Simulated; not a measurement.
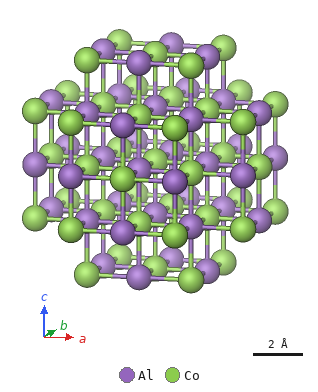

Starting structure of a crystal of AlCo (built on the rock salt type) (coarse preliminary run). The picture is a ball-and-stick view of the conventional cell (4 times the calculation's cell), seen slightly off an axis. Lengths and directions refer to the drawn axes.

Case: rock salt type (Fm-3m, No. 225).

The calculation used DFT r2SCAN, scalar-relativistic, plane waves, PAW.

The input:
```yaml
crystal:
  lattice:
    - [0.0, 2.2442726703, 2.2442726703]
    - [2.2442726703, 0.0, 2.2442726703]
    - [2.2442726703, 2.2442726703, 0.0]
  atoms:
    - { symbol: Al, position: [0.0, 0.0, 0.0] }
    - { symbol: Co, position: [0.5, 0.5, 0.5] }
basis:
  ecutwfc: 500
kpoints:
  mp_grid: { grid: [6, 6, 6] }
hamiltonian:
  xc: r2scan
scf:
  occupations: { method: gaussian, width: 0.1 }
  lower_state_search: "off"
output:
  forces: true
  stress: true
  eigenvalues: true
relax:
  adjacent_minimum: "off"
  f_tol: 0.04
  max_steps: 70
  cell: { stress_tol: 0.4 }
```

Run as
```bash
dft run input.yaml --threads 1 --pin off --max-ram 3072MiB --backend cpu --events-out ev --progress --plain --runs-dir out
```

What does the optimiser find from here?

No atom moves by more than 0.005 Å relative to the cell. Cell: a = b = c 4.489 → 4.736 Å (+5.5 %). Volume +17.4 %. Some distances before and after: Al1–Co2 2.244 → 2.368 Å. The space group stays Fm-3m (No. 225). After 3 accepted moves (4 points after the start) the energy has fallen by 157 meV per atom. All forces vanish by symmetry, so only the cell relaxes. The pressure goes from 29.27 to −0.02 GPa. The SCF was repeated once at an unchanged geometry on a basis and grid sized afresh for the cell, which shifted the energy by 1.3 meV per atom at most.

Step by step:

```tsv
step	E − E(0), meV/atom	pressure, GPa	volume, Å³/atom	note
0	0.00	29.27	11.304	
1	-110.73	13.96	12.144	
2	-153.89	2.51	13.026	
3	-155.65	-0.09	13.276	
4	-156.98	-0.02	13.276	same geometry, new basis
```

Final geometry:

```
CELL_PARAMETERS angstrom
0.00000 2.36788 2.36788
2.36788 0.00000 2.36788
2.36788 2.36788 0.00000
ATOMIC_POSITIONS crystal
Al 0.00000 0.00000 0.00000
Co 0.50000 0.50000 0.50000
```

The end point in the same view:

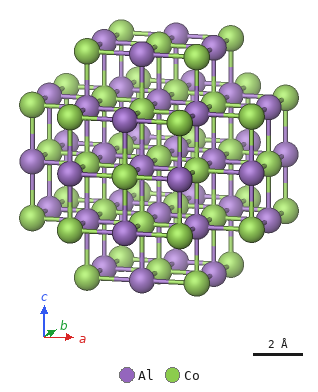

Limits of the set-up: an element that often carries a moment was run without spin polarisation.

Cost: the r2SCAN cell relaxation behind this (2 atoms in its input) took 6.4 s (wall time) on one thread of Arm Neoverse V2, with a peak memory of 0.34 GiB. The host was shared, and the program was a development build.
